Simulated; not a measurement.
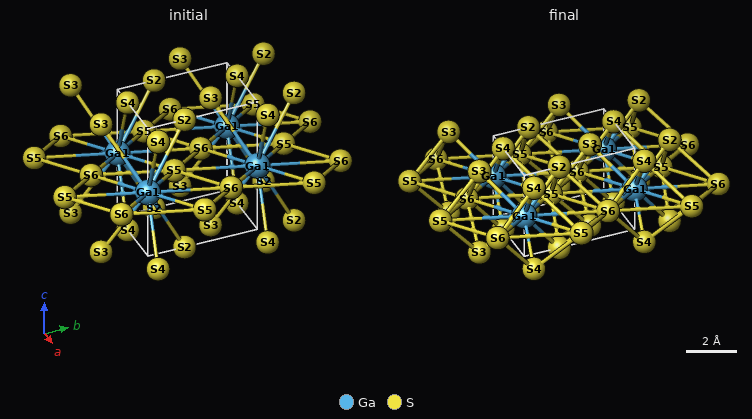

The structure of a crystal of GaS$_{5}$ (a generated structure, set up in P-62m) (coarse preliminary run) before (left) and after (right) a relaxation, at one scale.

A ball-and-stick model of the cell of the calculation, seen slightly off an axis.

Method: DFT PBE, scalar-relativistic, plane waves, PAW.

The input:
```yaml
crystal:
  lattice:
    - [5.95785168, 0.0, 0.0]
    - [-2.97892584, 5.15965091, 0.0]
    - [0.0, 0.0, 5.35729556]
  atoms:
    - { symbol: Ga, position: [0.0, 0.0, 0.5] }
    - { symbol: S, position: [0.0, 0.33453357, 0.0] }
    - { symbol: S, position: [0.66546643, 0.66546643, 0.0] }
    - { symbol: S, position: [0.33453357, 0.0, 0.0] }
    - { symbol: S, position: [0.66666667, 0.33333333, 0.5] }
    - { symbol: S, position: [0.33333333, 0.66666667, 0.5] }
basis:
  ecutwfc: 420
kpoints:
  mp_grid: { grid: [3, 3, 4] }
hamiltonian:
  xc: pbe
scf:
  occupations: { method: gaussian, width: 0.1 }
  lower_state_search: "off"
output:
  forces: true
  stress: true
  eigenvalues: true
relax:
  adjacent_minimum: "off"
  f_tol: 0.04
  max_steps: 70
  cell: { stress_tol: 0.4 }
```

Run as
```bash
dft run input.yaml --threads 1 --pin off --max-ram 2560MiB --backend cpu --events-out ev --progress --plain --runs-dir out
```

What changed between the two?

The largest moves relative to the cell, 0.10 Å, are those of S2, S3 and S4. S3 goes along [1 1 0]. Ga stays in place. Cell: a = b 5.958 → 6.006 Å (+0.8 %), c 5.357 → 3.406 Å (−36.4 %). Volume −35.4 %. Among the contacts that change: Ga1–S2 3.339 → 2.555 Å, S2–S5 3.332 → 2.667 Å, Ga1–S5 3.440 → 3.467 Å, S5–S6 3.440 → 3.467 Å. The space group stays P-62m (No. 189). After 11 accepted moves (12 points after the start) the energy has fallen by 951 meV per atom. Largest force component: 0.23 eV/Å at the start, 0.0081 eV/Å at the end. Pressure: −10.45 GPa at the start and −0.07 GPa at the end. At 1 point the geometry stayed and the basis and grid were re-selected for the new cell (energy shift of 0.3 meV per atom at most each time).

Limits of the set-up: without a dispersion correction the spacing of layers or molecules that only dispersion holds together is unreliable.

Timing: the PBE cell relaxation behind this (6 atoms in its input) took 1.9 min of wall time on one thread of Intel Xeon at 2.5 GHz (Skylake/Cascade Lake), with a peak memory of 0.39 GiB. The host was shared with other jobs. The program was a development build.
